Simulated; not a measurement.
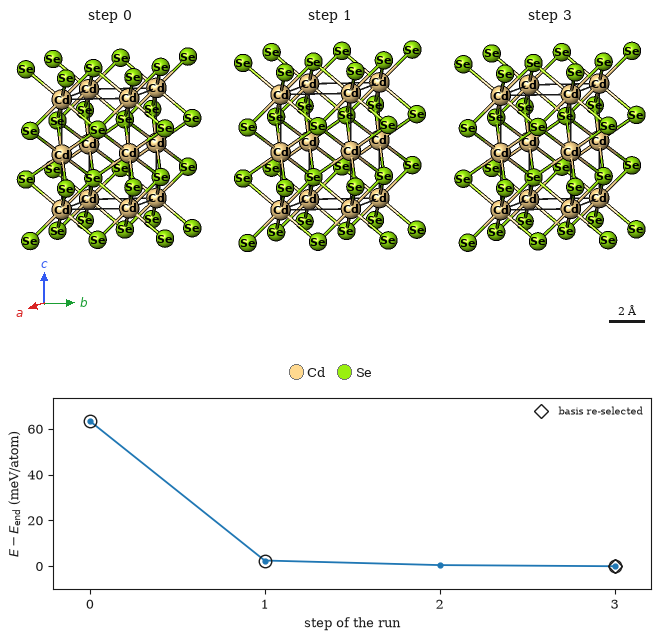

Frames of a relaxation of solid CdSe (a generated structure, set up in P6_3/mmc) (coarse preliminary run), marked on the history of the run. Style: ball-and-stick. Shown: the cell of the calculation, slightly off an axis.

The calculation used DFT PBE, scalar-relativistic, plane waves, PAW.

The input:
```yaml
crystal:
  lattice:
    - [3.91467972, 0.0, 0.0]
    - [-1.95733986, 3.39021209, 0.0]
    - [0.0, 0.0, 6.4497857]
  atoms:
    - { symbol: Cd, position: [0.0, 0.0, 0.0] }
    - { symbol: Cd, position: [0.0, 0.0, 0.5] }
    - { symbol: Se, position: [0.33333333, 0.66666667, 0.75] }
    - { symbol: Se, position: [0.66666667, 0.33333333, 0.25] }
basis:
  ecutwfc: 420
kpoints:
  mp_grid: { grid: [6, 6, 4] }
hamiltonian:
  xc: pbe
scf:
  occupations: { method: gaussian, width: 0.1 }
  lower_state_search: "off"
output:
  forces: true
  stress: true
  eigenvalues: true
relax:
  adjacent_minimum: "off"
  f_tol: 0.04
  max_steps: 70
  cell: { stress_tol: 0.4 }
```

Command:
```bash
dft run input.yaml --threads 1 --pin off --max-ram 2048MiB --backend cpu --events-out ev --progress --plain --runs-dir out
```

**Describe the path.**

No atom moves by more than 0.005 Å relative to the cell. The drawn cell changes as follows: a = b 3.915 → 4.073 Å (+4.0 %), c 6.450 → 6.704 Å (+3.9 %); the volume changes by +12.5 %. Near-neighbour distances that change, for instance: Cd1–Se3 2.776 → 2.888 Å. The space group stays P6_3/mmc (No. 194). After 2 accepted moves (3 points after the start) the energy has fallen by 63.5 meV per atom. All forces vanish by symmetry, so only the cell relaxes. Pressure: 8.81 GPa at the start and −0.26 GPa at the end. At 1 point the geometry stayed and the basis and grid were re-selected for the new cell (energy shift of 0.5 meV per atom at most each time). Cost: 20 s on 1 thread of Arm Neoverse V1, on a shared host, peak memory 0.39 GiB. Energy changes below include the shifts from bases selected anew. From step 0 to 1: volume +14.4 %, energy −61.0 meV per atom. From step 1 to 3: volume −1.6 %, energy −2.5 meV per atom.

```tsv
step	E − E(0), meV/atom	pressure, GPa	volume, Å³/atom	note
0	0.00	8.81	21.400	
1	-60.98	-1.18	24.476	
2	-62.98	-0.23	24.075	
3	-63.48	-0.26	24.075	same geometry, new basis
```
